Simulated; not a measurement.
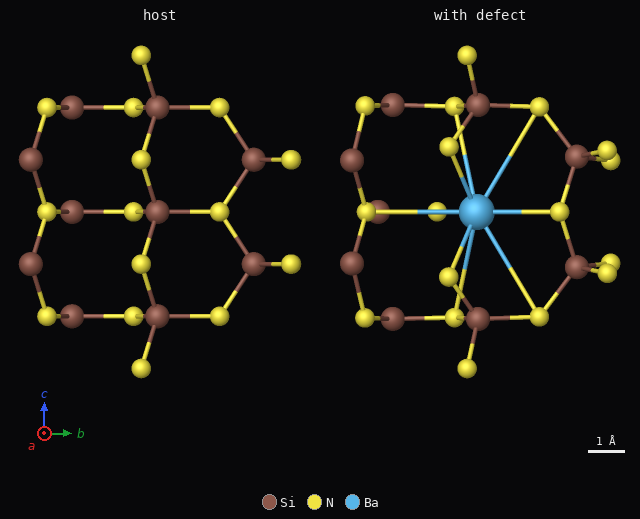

Left: perfect Si3N4. Right: the same region with one point defect, after relaxing the atoms in a supercell of 42 sites. Style: ball-and-stick. Shown: the atoms within 4.6 Å of one point, in a slice 4.2 Å thick across the line of sight, along the a axis.

These are results of DFT, PBEsol, PAW, plane waves, not measurements. Settings: plane-wave cutoff 420 eV; k-point mesh 1 × 1 × 1; mesh shifted by (0.25, 0.25, 0.25); no spin polarisation. Fermi-Dirac smearing of 0.01 eV. A uniform background neutralises the charged cell. The axes drawn are those of the host's conventional cell.

> Which defect is it?

A silicon atom is replaced by barium.

The charge state of the cell is −2.

> How does the lattice respond?

In the host the Si atom has 4 N at 1.73 to 1.74 Å; the Ba atom ends with 4 N at 2.35 to 2.46 Å. Of the host's atoms, a nitrogen atom moves furthest from its site, by 1.11 Å. The Ba atom itself moves about 0.49 Å from where it was put, the exact value depending on how a shift of the host is counted.

Limits of the set-up: the periodic images lie only 7.6 Å apart, so the values are limited by the cell's size; the cell is charged, on a uniform background, and energies carry no finite-size correction.

Time and hardware: the PBEsol relaxation behind this (42 atoms in its input) took 27 s (wall time) on 7 threads of Arm Neoverse V2. Launch command: `dft run in.yaml --threads 7 --pin off --max-ram 13300MiB --runs-dir r --events-out ev --progress --plain`. The machine was shared, so the time is rough. The program was a development build.
